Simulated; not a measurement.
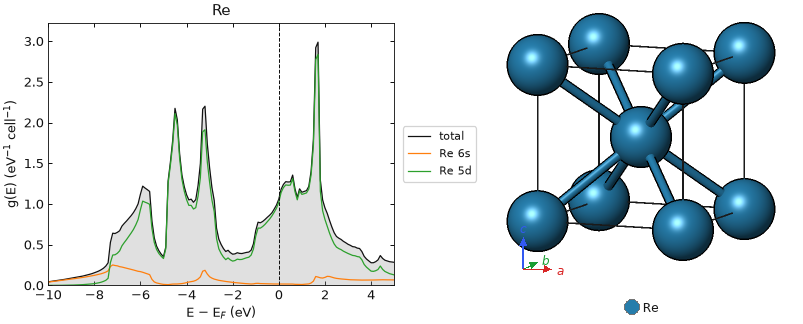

Density of states of Re, space group Im-3m (No. 229), 1 atom in the cell, bcc type, beside the structure. Level of theory: DFT PBE, spin-orbit coupling, plane waves, PAW, 18×18×18 k mesh, 600 eV cutoff, Gaussian smearing of 0.05 eV. Energies are counted from the Fermi level. The partial curves are projected on Löwdin-orthogonalised atomic shells.

It is a metal. The density of states at the Fermi level is about 1.1 per eV and cell (mean within 0.25 eV). By projected weight, the states within 0.3 eV of the Fermi level are Re 5d almost alone. Over the range shown, the centre of the Re 5d weight lies 1.7 eV below the Fermi level, and about 60 % of the shell is filled. The tallest peak in the window is at 1.7 eV; by projected weight it is Re 5d almost alone.

Cost: the PBE single point with spin-orbit coupling behind this needed 36 s on 4 threads (processor not recorded). The program was a development build.
